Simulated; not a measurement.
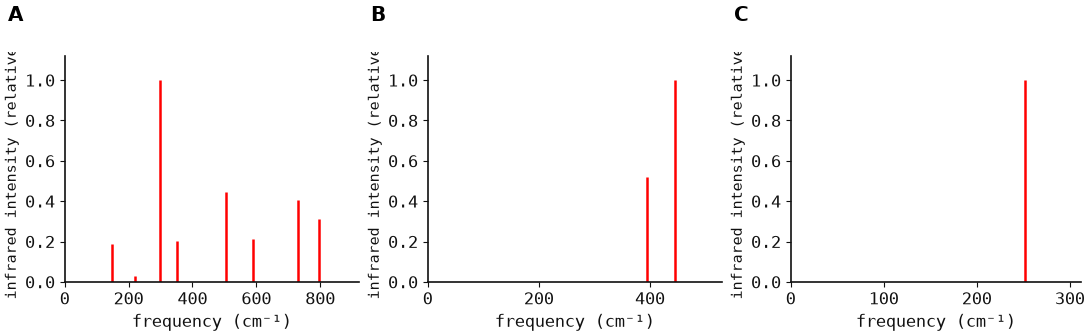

Each panel shows the infrared spectrum of the zone-centre phonons for one of these solids: HfSiO₄, I-4m2 (No. 119), 11.3 Å³/atom; LiF, P6_3mc (No. 186), 10.0 Å³/atom; MgF₂, Fm-3m (No. 225), 10.0 Å³/atom.

Calculation: perturbation theory at the zone centre of a relaxed insulator, optical modes (intensities summed over a level), dielectric tensors and Born charges, a negative frequency is imaginary, spin-unpolarised plane waves. Level: PBEsol.

**Which panel belongs to which solid?**

A is HfSiO₄ (strongest line at 297.2, highest clear line at 795.5 cm⁻¹); B is LiF (strongest line at 445.8, highest clear line at 445.8 cm⁻¹); C is MgF₂ (strongest line at 251.8, highest clear line at 251.8 cm⁻¹).

Time and hardware: 3 timed runs behind this (PBEsol phonon) took 10 s to 6.6 min of wall time each, on 2 to 4 threads of Arm Neoverse V1 or Arm Neoverse V2. The hosts were shared with other jobs. The program was a development build.
